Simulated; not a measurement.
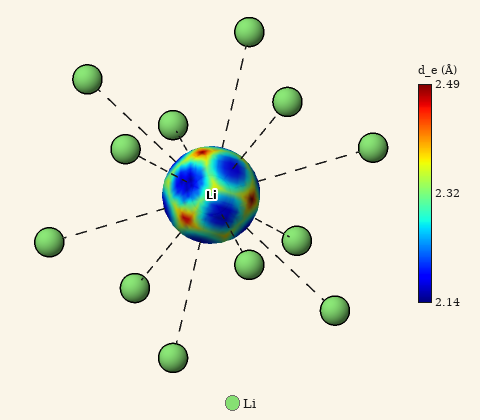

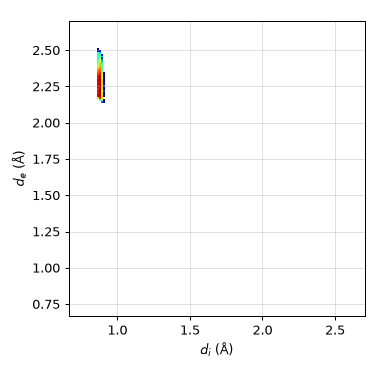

Hirshfeld surface computed for one Li atom in Li (P6_3/mmc, No. 194), coloured by d_e. Dashed lines lead to the closest neighbours outside. The second picture is its fingerprint plot, coloured by area on a logarithmic scale (blue little, red much).

The surface is where the fragment's share of the procrystal density (the sum of the densities of spherically averaged neutral Hartree-Fock atoms) equals one half. d_i and d_e are the distances from the surface to the nearest nucleus inside and outside.

The cell is taken from coordinates from a relaxation with DFT, BLYP, plane waves (420 eV) with PAW, scalar-relativistic; the starting structure was generated, so it need not be a known form of this composition.

```cif
data_structure
_symmetry_space_group_name_H-M 'P 1'
_symmetry_Int_Tables_number 1
_cell_length_a 3.0477
_cell_length_b 3.0477
_cell_length_c 9.9291
_cell_angle_alpha 90.000
_cell_angle_beta 90.000
_cell_angle_gamma 120.000
_cell_volume 79.87
loop_
_atom_site_label
_atom_site_type_symbol
_atom_site_fract_x
_atom_site_fract_y
_atom_site_fract_z
_atom_site_occupancy
Li1 Li 0.00000 0.00000 0.00000 1
Li2 Li 0.00000 0.00000 0.50000 1
Li3 Li 0.33333 0.66667 0.25000 1
Li4 Li 0.66667 0.33333 0.75000 1
```

Question: What is the shortest distance from the fragment to an atom outside it?

Answer: Li–Li, 3.04 Å.

Question: How is the surface shared among contacts (nearest atom inside ··· nearest atom outside)?

Answer: Li···Li 100 %. The surface faces 12 neighbours with more than 2 % of its area each: 12 Li.

Question: Give the size and shape of the surface.

Answer: It encloses about 2.8 Å³, has an area of about 10 Å² and a globularity of 0.97 (1 for a sphere).

Question: Where does the fingerprint reach closest to the origin?

Answer: The smallest d_i + d_e is about 3.0 Å, which belongs to the shortest contact, Li···Li at 3.04 Å; d_e runs from 2.14 to 2.49 Å.

Cost: the BLYP relaxation behind this (4 atoms in its input) needed 4.4 s of wall time on 2 threads of Intel Xeon Platinum 8375C (Ice Lake). The host was shared, and the program was a development build.
